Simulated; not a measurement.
ThCo5, as given below.

```cif
data_structure
_symmetry_space_group_name_H-M 'P 1'
_symmetry_Int_Tables_number 1
_cell_length_a 4.9836
_cell_length_b 4.9836
_cell_length_c 4.0316
_cell_angle_alpha 90.000
_cell_angle_beta 90.000
_cell_angle_gamma 120.000
_cell_volume 86.72
loop_
_atom_site_label
_atom_site_type_symbol
_atom_site_fract_x
_atom_site_fract_y
_atom_site_fract_z
_atom_site_occupancy
Th1 Th 0.00000 0.00000 0.00000 1
Co1 Co 0.33333 0.66667 0.00000 1
Co2 Co 0.66667 0.33333 0.00000 1
Co3 Co 0.50000 0.00000 0.50000 1
Co4 Co 0.50000 0.50000 0.50000 1
Co5 Co 0.00000 0.50000 0.50000 1
```

Basis of the simulation: coordinates from a relaxation at fixed volume with the program, DFT PBE, scalar-relativistic, plane waves, PAW.

Predict the first 2 clear peaks of the neutron G(r) with σ = 0.07 Å, and name the atom pairs.

Answer. 1. 2.48 Å: Co–Co at 2.48–2.49 Å
2. 2.88 Å: Th–Co at 2.88 Å; Co–Co at 2.88 Å

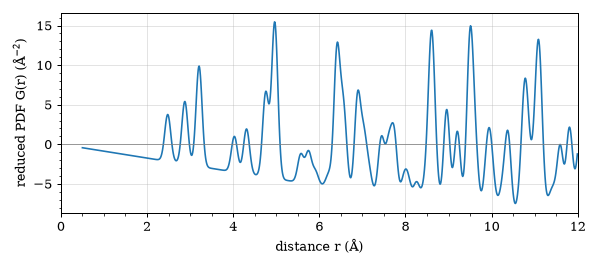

Simulated neutron pair distribution function, G(r) = R(r)/r − 4πρ₀r, summed over the atomic distances of the structure with each pair weighted by the product of the tabulated coherent neutron scattering lengths (natural isotope mix where the element has one); every distance is a Gaussian of σ = 0.07 Å.

A run of the PBE fixed-volume relaxation behind this (6 atoms in its input) took 45 s on 4 threads of Arm Neoverse V2. Command: `dft run input.yaml --threads 4 --pin off --max-ram 6144MiB --backend cpu --events-out ev --progress --plain --runs-dir out`. The host was shared, so the time is rough. The program was a development build.
